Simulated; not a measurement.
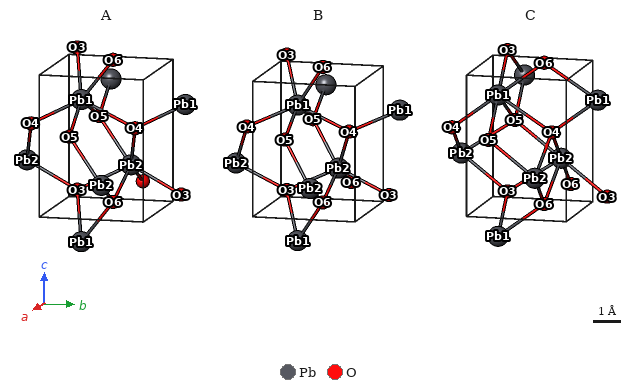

3 geometries from one relaxation of solid PbO2 (a generated structure, set up in Cmc2_1) (coarse preliminary run), in shuffled order. The picture is a ball-and-stick view of the cell of the calculation, seen slightly off an axis.

Computed with DFT PBE, scalar-relativistic, plane waves, PAW. Settings: plane-wave cutoff 420 eV; k-point mesh 4 × 4 × 4; occupations gaussian; smearing width 0.1 eV; no spin polarisation; cell and atoms relaxed; force threshold 0.04 eV/Å; at most 70 steps.

Q: Put them in the order of the run, from the start to the converged end.

A: B, A, C. They are steps 0, 2, 9, at +159 meV per atom, +49.6 meV per atom relative to the last. After 7 accepted moves (9 points after the start) the energy has fallen by 159 meV per atom. The largest force component goes from 1.7 to 0.00067 eV/Å. Pressure: 14.19 GPa at the start and 0.01 GPa at the end. The SCF was repeated twice at an unchanged geometry on a basis and grid sized afresh for the cell, which shifted the energy by 1.0 meV per atom at most. The largest moves relative to the cell, 0.57 Å, are those of Pb1 and Pb2. Pb1 goes along [2 −2 1]. By element the largest moves are Pb 0.57 Å, O 0.41 Å. The drawn cell changes as follows: a = b 3.932 → 3.847 Å (−2.2 %), c 5.162 → 5.384 Å (+4.3 %), γ 91.8° → 90.4°; the volume changes by −0.1 %. Near-neighbour distances that change, for instance: Pb1–O3 3.321 → 2.447 Å, Pb1–O4 2.174 → 2.447 Å, Pb1–O3 (another image) 2.151 → 2.256 Å, Pb1–O4 (another image) 2.170 → 2.256 Å. New bonds form: Pb1–O3 (3.32 → 2.45 Å), Pb1–O6 (3.32 → 2.45 Å), Pb2–O4 (3.32 → 2.45 Å), Pb2–O5 (3.32 → 2.45 Å). Among the angles between lasting bonds that change: O3–Pb2–O5 145.1° → 180.0°, O3–Pb2–O3 129.7° → 109.7°, Pb2–O6–Pb2 129.7° → 109.7°. The space group (tolerance 0.01 Å) goes from Cmc2_1 (No. 36) to Cmce (No. 64).

Limits of the set-up: the k-point mesh is coarse for a cell with partly filled bands.

Run time: the PBE cell relaxation behind this (6 atoms in its input) took 58 s on one thread of Arm Neoverse V1, with a peak memory of 0.32 GiB. Launch command: `dft run input.yaml --threads 1 --pin off --max-ram 2560MiB --backend cpu --events-out ev --progress --plain --runs-dir out`. The host was shared with other jobs. The program was a development build.
